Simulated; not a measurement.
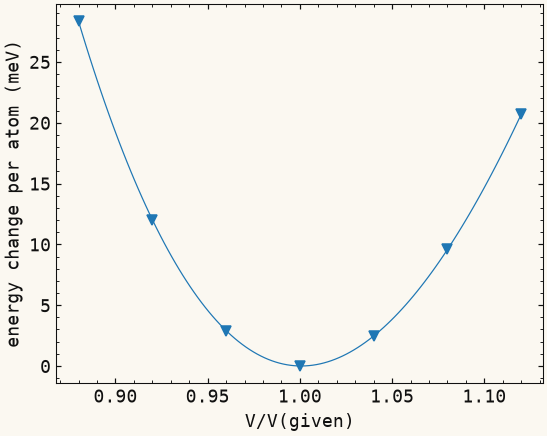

The plot gives the computed energy change per atom against V/V(given).

Method: plane-wave DFT, scalar-relativistic PAW made under PBE with cores redone for the functional, no dispersion; the given relaxed cell is scaled uniformly, energy at zero smearing counts from the unscaled cell, pressure at the given Fermi-Dirac smearing is positive in compression. Level: PBEsol, no spin polarisation.

Question: For which of these solids was it computed?
A. Hf, P6_3/mmc (No. 194), 21.6 Å³/atom
B. Cs, Im-3m (No. 229), 110.4 Å³/atom
C. Ba, Im-3m (No. 229), 58.0 Å³/atom

Answer: C, Ba: energy change per atom from 0.00 meV to 28.32 meV, V0 58.05 Å³/atom, B0 9.25 GPa. The others give: Cs, energy change per atom from 0.00 meV to 11.07 meV, V0 108.6 Å³/atom, B0 2.07 GPa; Hf, energy change per atom from 0 meV to 131 meV, V0 21.6 Å³/atom, B0 114 GPa.

Timing: 21 timed runs behind this (PBEsol equation of state) took 1.9 to 22 s of wall time each (median 6 s), on 1 to 4 threads (processor not recorded). The program was a development build.
